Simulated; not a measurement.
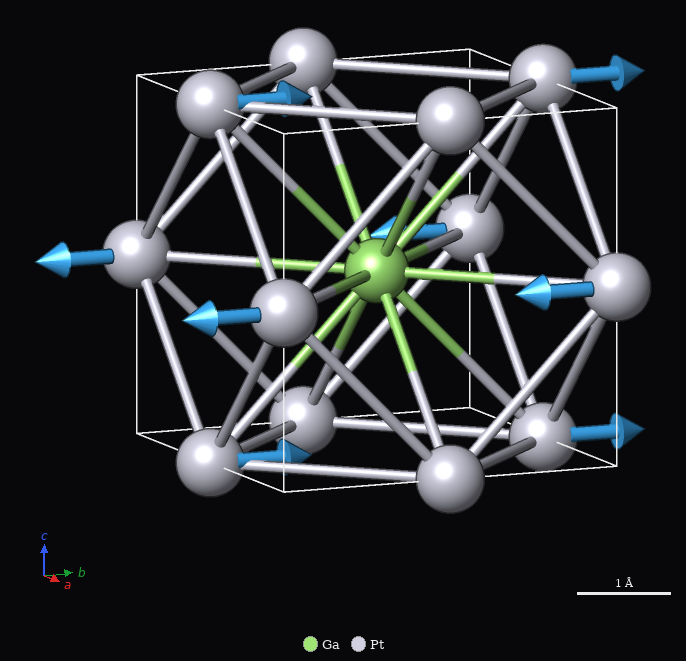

One vibrational mode of crystalline GaPt$_{3}$ (a generated structure) at the zone centre. Displacements are drawn as blue arrows; their common scale and sign are arbitrary. Style: ball-and-stick. Shown: the cell of the calculation, slightly off an axis.

Method: DFT PBE, scalar-relativistic, plane waves, PAW.

The input:
```yaml
crystal:
  lattice:
    - [3.9446583942, 0.0, 0.0]
    - [0.0, 3.9446583942, 0.0]
    - [0.0, 0.0, 3.9446583942]
  atoms:
    - { symbol: Ga, position: [0.5, 0.5, 0.5] }
    - { symbol: Pt, position: [0.5, 0.0, 0.0] }
    - { symbol: Pt, position: [0.0, 0.5, 0.0] }
    - { symbol: Pt, position: [0.0, 0.0, 0.5] }
basis:
  ecutwfc: 420
kpoints:
  mp_grid: { grid: [12, 12, 12] }
hamiltonian:
  xc: pbe
scf:
  occupations: { method: fermi_dirac, width: 0.15 }
output:
  eigenvalues: true
phonons:
  method: dfpt
  eigenvectors: true
  qmesh: [2, 2, 2]
  temperatures: { t_max: 1000, t_step: 100 }
  qpath:
    path:
      - [[0.0, 0.0, 0.0], [0.0, 0.5, 0.0], [0.5, 0.5, 0.0], [0.0, 0.0, 0.0], [0.5, 0.5, 0.5], [0.0, 0.5, 0.0]]
      - [[0.5, 0.5, 0.5], [0.5, 0.5, 0.0]]
    npoints: 8
```

Launched with:
```bash
dft run input.yaml --threads 1 --pin off --max-ram 2560MiB --backend cpu --events-out ev --progress --plain --runs-dir out
```

The frequencies depend somewhat on the k-mesh and the smearing.

Q: Describe the mode and give its frequency.

A: This is the T₂u mode (triply degenerate; one member of the set is drawn) at 2.56 THz, the lowest optical level, silent by symmetry (neither infrared- nor Raman-active). The Ga atoms stay at rest; atoms of one kind move against one another, with no net shift of their sublattice.

Cost: the PBE phonon run behind this took 71 min of wall time on one thread of Intel Xeon at 2.5 GHz (Skylake/Cascade Lake), with a peak memory of 1.9 GiB. The host was shared with other jobs. The program was a development build.
